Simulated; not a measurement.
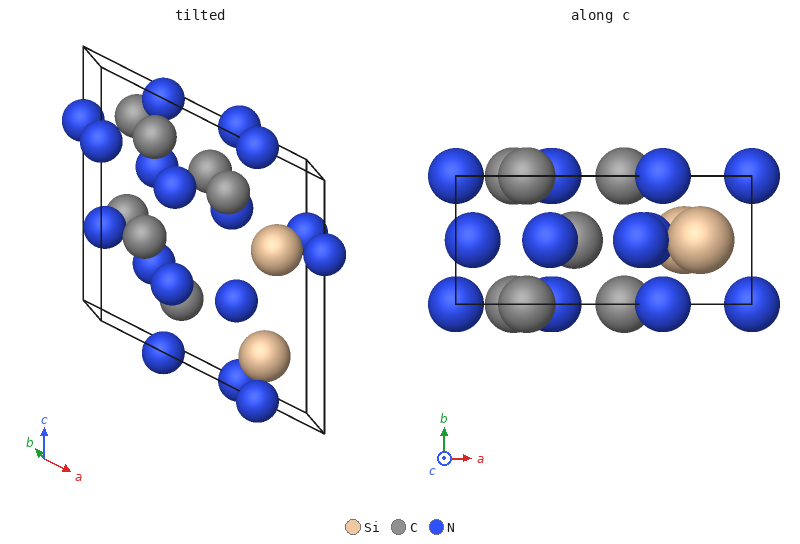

An orthographic spheres-only view of the structure, slightly off an axis and along the c axis. The lines enclose the conventional unit cell; boundary atoms appear with their images.

SiC$_{2}$N$_{4}$, space group Pm (No. 6), a = 6.803 Å, b = 2.582 Å, c = 6.809 Å, α = 90.00°, β = 118.84°, γ = 90.00°. The model was built from a structure type filled with these elements by a generator (whether the compound takes this form wasn't checked). Earlier steps of the study may have refined or changed the cell and positions. A calculation with the program used it as input.

This one geometry was computed with an electronic-structure code (DFT, plane waves, PAW) at four levels of theory: r2SCAN, HSE06, PBE0 and PBE. It was relaxed beforehand with r2SCAN.

> Which level gives the highest pressure at this volume, and what does that say about its equilibrium volume?

Highest: PBE (5.7 GPa), which points to the largest equilibrium volume. Lowest, with the smallest volume: HSE06 (-4.1 GPa) and PBE0 (-4.2 GPa). Levels within 0.5 GPa of each other can't be told apart.

> How does the band gap change with the level of theory?

PBE: a gap of 2.60 eV, indirect; r2SCAN: a gap of 3.05 eV, indirect; HSE06: a gap of 4.01 eV, indirect; PBE0: a gap of 4.78 eV, indirect.

> Collect the results in a table.

| level | cutoff (eV) | k-mesh of the run's cell | gap (eV) | pressure (GPa) |
| --- | --- | --- | --- | --- |
| r2SCAN | 500 | 4×10×4 | 3.05 | 0.0 |
| HSE06 | 420 | 4×6×4 | 4.01 | -4.1 |
| PBE0 | 420 | 4×6×4 | 4.78 | -4.2 |
| PBE | 420 | 4×10×4 | 2.60 | 5.7 |

Gaps are taken on the k-mesh, the band path or extra points of each run.

Wall-clock times with 14 atoms in the input: r2SCAN single point, 6.9 s; PBE band structure, 14 s; HSE06 single point, 2.7 min; PBE0 single point, 2.9 min. They ran on one NVIDIA H100 GPU, with 2 threads of AMD EPYC 7R13 (Zen 3). Each time covers all that its run computed. The hosts were shared, and the program was a development build.
